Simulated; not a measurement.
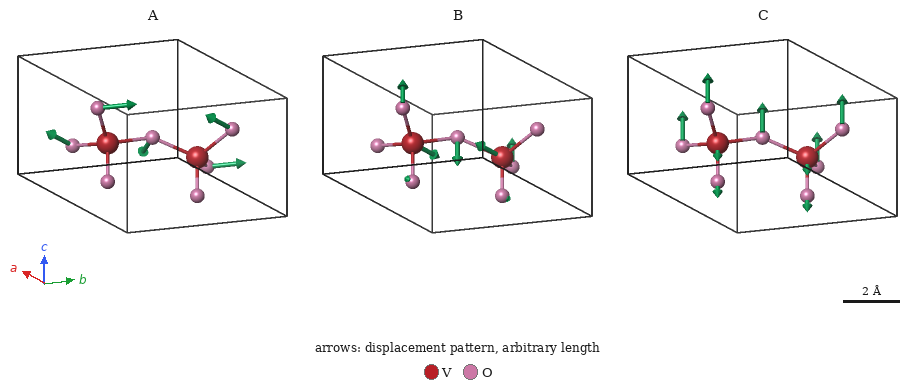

Modes of solid V₂O₅ (a generated structure), space group P6mm (No. 183), at the zone centre (one member of each degenerate set). The green arrows are the displacements of the atoms (eigenvector over the root of the mass), of arbitrary overall length and sign. The picture is a ball-and-stick view of the cell of the calculation, seen from a free direction.

These are results of DFT PBE, scalar-relativistic, plane waves, PAW, not measurements.

Frequencies are those without the non-analytic (LO–TO) term.

> Which are infrared-active and which Raman-active?

A is B₂, silent by symmetry (neither infrared- nor Raman-active) (76 cm⁻¹). B is E₂, Raman-active by symmetry (542 cm⁻¹). C is A₁, infrared- and Raman-active by symmetry (455 cm⁻¹).

The PBE phonon run behind this took 26 min (wall time) on one thread of Arm Neoverse V2, with a peak memory of 2 GiB. The host was shared, so the time is rough. The program was a development build.
